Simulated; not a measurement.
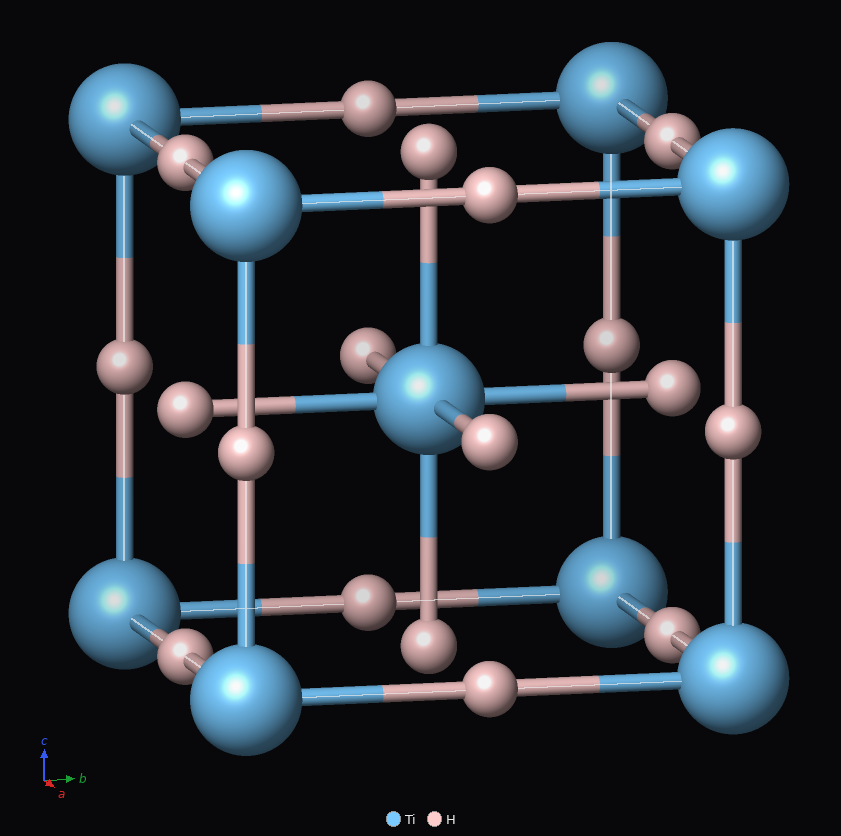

Structure drawing (ball-and-stick), viewed slightly off an axis. Thin lines show the conventional unit cell, with boundary atoms drawn in all their periodic places. Cell: a = 3.72 Å, b = 3.72 Å, c = 3.72 Å, α = 90.00°, β = 90.00°, γ = 90.00°.

The initial geometry was a random cell made by a generator, so it need not be a real form of the compound. Earlier steps of the study may have refined or changed the cell and positions. It went into a calculation with the program.

Q: What can be read from this drawing?

A: Chemical formula TiH3. The atoms follow space group Im-3m (No. 229); the Bravais lattice is body-centred cubic. The cell has 8 atoms, namely 2 Ti, 6 H. The coordination shell of Ti holds six H in an octahedral arrangement at about 1.9 Å. H sits among two Ti in a linear arrangement at about 1.9 Å. Some metal-metal contacts may not be counted. The bonds build a three-dimensional framework.

Computed with DFT PBE, scalar-relativistic, plane waves, PAW. Settings: a basis cut at 420 eV, k-points about 0.13 Å⁻¹ apart, Gaussian smearing of 0.1 eV, no spin polarisation.

Q: What is the electronic character?

A: No gap: in this calculation bands cross the Fermi level.

Q: Predict the Bader charges.

A: Ti +1.36 e; H -0.45 e.

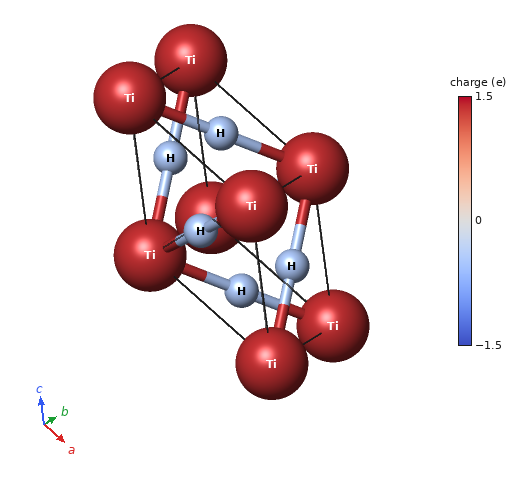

The atoms coloured by those charges. The run's cell of 4 atoms is drawn, so axes and origin can differ from the first picture.

Q: Does this geometry sit at a stationary point of the energy?

A: Yes. All forces vanish to within 0.01 eV/Å. The pressure is 0.0 GPa, close to zero.

The PBE single point behind this (4 atoms in its input) took 39 s (wall time) on one thread of Arm Neoverse V1, with a peak memory of 0.35 GiB. Command: `dft run input.yaml --threads 1 --pin off --max-ram 2048MiB --backend cpu --events-out ev --progress --plain --runs-dir out`. The host was shared, and the program was a development build.
